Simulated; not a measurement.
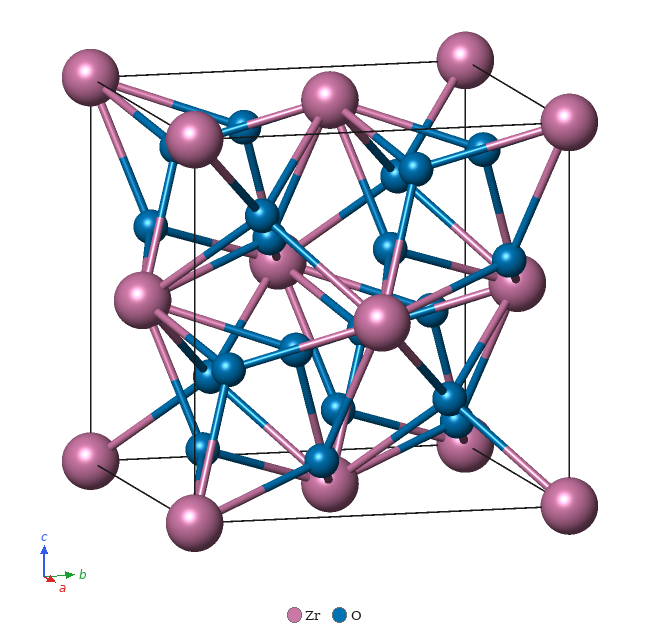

The crystal in a ball-and-stick representation, seen slightly off an axis. Thin lines show the conventional unit cell, with boundary atoms drawn in all their periodic places. Cell: a = 5.94 Å, b = 5.94 Å, c = 5.94 Å, α = 90.00°, β = 90.00°, γ = 90.00°.

The structure was taken from a structure type filled with these elements by a generator (whether the compound takes this form wasn't checked). Earlier steps of the study may have refined or changed the cell and positions. The program was used for an electronic-structure calculation on it.

In words:

The compound is ZrO$_{5}$. Its lattice is face-centred cubic, its space group F-43m (No. 216). It has 24 atoms to the cell (4 Zr, 20 O). About every Zr there are 16 O at about 2.5 to 2.6 Å. O takes two kinds of site: 4c with four Zr in a tetrahedral arrangement at about 2.6 Å; 16e with three Zr at about 2.5 Å. The bonds build a three-dimensional framework.

Setup: DFT PBE, scalar-relativistic, plane waves, PAW; an energy cutoff of 420 eV, k-points about 0.15 Å⁻¹ apart, Gaussian smearing of 0.1 eV, no spin polarisation.

What is the electronic character?

No gap: in this calculation bands cross the Fermi level.

What are the atomic charges by Bader's partition?

Zr +2.58 e; O -0.81 to -0.44 e.

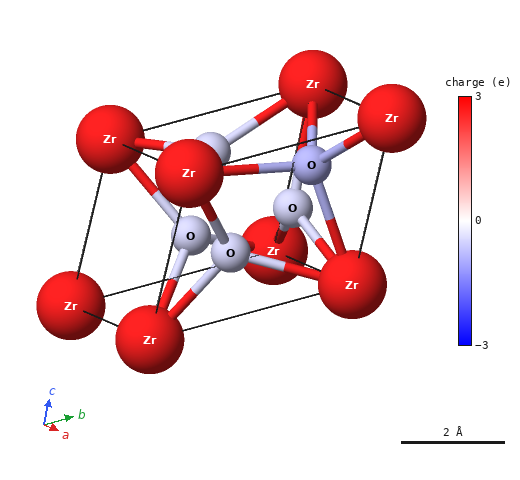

The atoms coloured by those charges. The run's cell of 6 atoms is drawn, so axes and origin can differ from the first picture.

Does the calculation find this structure at rest?

Yes. All forces vanish to within 0.01 eV/Å. The pressure is 0.0 GPa, close to zero.

Run time: the PBE single point behind this (6 atoms in its input) needed 68 s (wall time) on one thread of Arm Neoverse V1, with a peak memory of 0.41 GiB. The command was `dft run input.yaml --threads 1 --pin off --max-ram 2560MiB --backend cpu --events-out ev --progress --plain --runs-dir out`. The host was shared, so the time is rough. The program was a development build.
